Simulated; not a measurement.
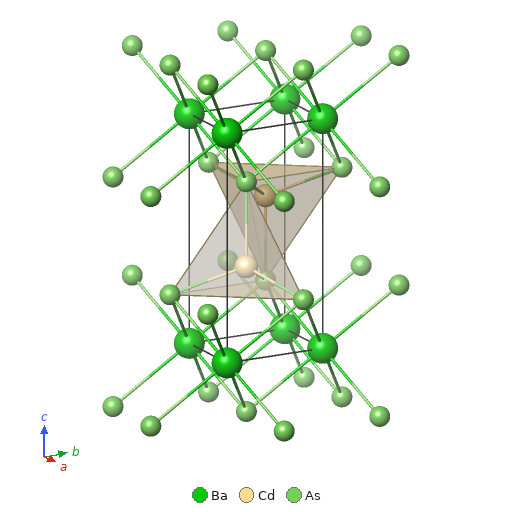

System: BaCd₂As₂, space group P-3m1 (No. 164) (cell built by us, not taken from a database). The picture shows the cell.

Input file:
```
crystal:
  lattice:
    - [4.4977762598, 0.0, 0.0]
    - [-2.2488881299, 3.8951885016, 0.0]
    - [0.0, 0.0, 7.5965589859]
  atoms:
    - { symbol: Ba, position: [0.0, 0.0, 0.0] }
    - { symbol: Cd, position: [0.3333333333, 0.6666666667, 0.6296646704] }
    - { symbol: Cd, position: [0.6666666667, 0.3333333333, 0.3703353296] }
    - { symbol: As, position: [0.3333333333, 0.6666666667, 0.2612512834] }
    - { symbol: As, position: [0.6666666667, 0.3333333333, 0.7387487166] }
kpoints:
  mp_grid: { grid: [6, 6, 4] }
hamiltonian:
  xc: pbesol
scf:
  occupations: { method: fixed }
phonons:
  method: dfpt
  dielectric: true
  qpoints: [[0, 0, 0]]
  rigid_motions: translations
```

Command:
```bash
dft run input.yaml --threads 4 --pin off --max-ram 7372MiB --backend cpu --events-out ev --progress --plain --runs-dir out
```

Method: Born effective charges by linear response at the zone centre, in units of the proton charge, Cartesian axes of the given cell; DFT, PBEsol, plane waves, PAW. Level: PBEsol, no spin polarisation.

```csv
setting,value
periodic directions,3
potentials,PAW
wave cutoff,420 eV
k mesh,6×6×4
```

Predict the mean Born effective charge of each atom. The cases: Ba; Cd 1; Cd 2; As 1; As 2.

As 1 and As 2 share the largest size, 3.53 e, and the charges add up to 0.00 e. Ba is the most anisotropic: its diagonal components run from 2.41 to 3.82 e. The Born charge xx, in e, is 2.413 for Ba, 2.258 for Cd 1, 2.258 for Cd 2, −3.464 for As 1 and −3.464 for As 2. The Born charge zz, in e, is 3.821 for Ba, 1.745 for Cd 1, 1.745 for Cd 2, −3.655 for As 1 and −3.655 for As 2.

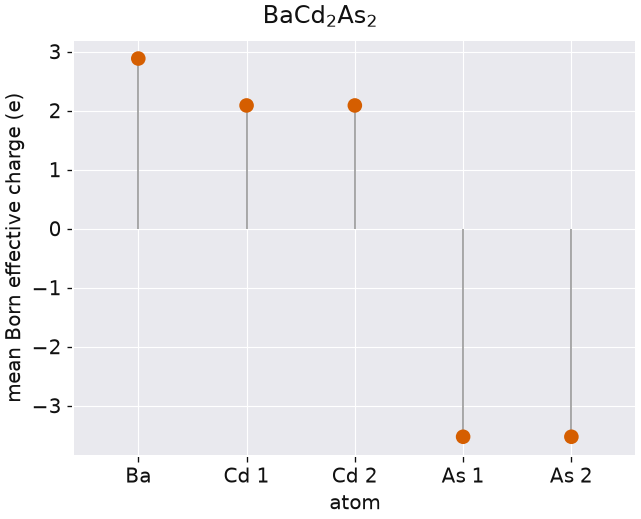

Keep in mind: field response not settled on the k mesh.

The PBEsol phonon run behind this took 2.6 min of wall time on 4 threads of Intel Xeon Platinum 8375C (Ice Lake), with a peak memory of 4.7 GiB. The host was shared with other jobs. The program was a development build.
